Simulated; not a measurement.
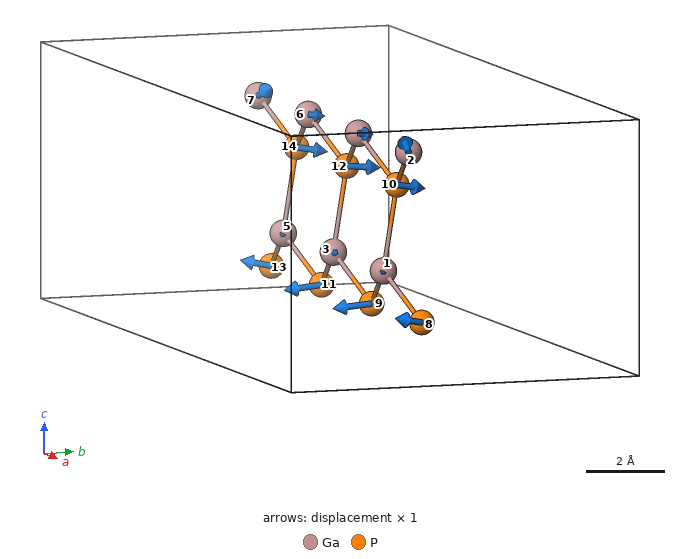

A relaxation of a wire of composition GaP. The starting structure is drawn; blue arrows show the displacements (the part carried along by the change of the cell is left out), at their true length.

The picture is a ball-and-stick view of the cell of the calculation, with the vacuum cut short, seen slightly off an axis.

Case: armchair ribbon, 7 formula units a period.

The calculation used DFT PBEsol, scalar-relativistic, plane waves, PAW. (plane-wave cutoff 420 eV; k-point mesh 1 × 1 × 5; occupations gaussian; smearing width 0.05 eV; no spin polarisation; cell relaxed at fixed a, b, alpha, beta, gamma; force threshold 0.02 eV/Å; at most 45 steps)

**Describe the change and its energy.**

Over 17 accepted moves (19 points after the start) the energy falls by 3.328 eV per cell of the calculation. The largest force component goes from 1.2 to 0.0086 eV/Å. The line search rejected the trial step at point 17 of the run, counted from 0. At 1 point the geometry stayed and the basis and grid were re-selected for the new cell (energy shift of 4.8 meV per cell of the calculation at most each time). The largest moves relative to the layer's centre, 1.07 Å, are those of P atoms. Largest moves by element: P 1.07 Å, Ga 0.82 Å. Along the periodic axis the drawn cell goes c 6.682 → 6.007 Å (−10.1 %). Near-neighbour distances that change, for instance: Ga–P 2.257 → 2.148 Å, Ga–P 2.257 → 2.315 Å, Ga–P 2.257 → 2.290 Å, Ga–P 2.257 → 2.234 Å. Among the angles between lasting bonds that change: P–Ga–P 117.5° → 160.5°, Ga–P–Ga 117.5° → 80.1°, Ga–P–Ga 117.5° → 90.2°. The run took 5.1 min on 4 threads of Arm Neoverse V1, on a shared host, peak memory 1.8 GiB.
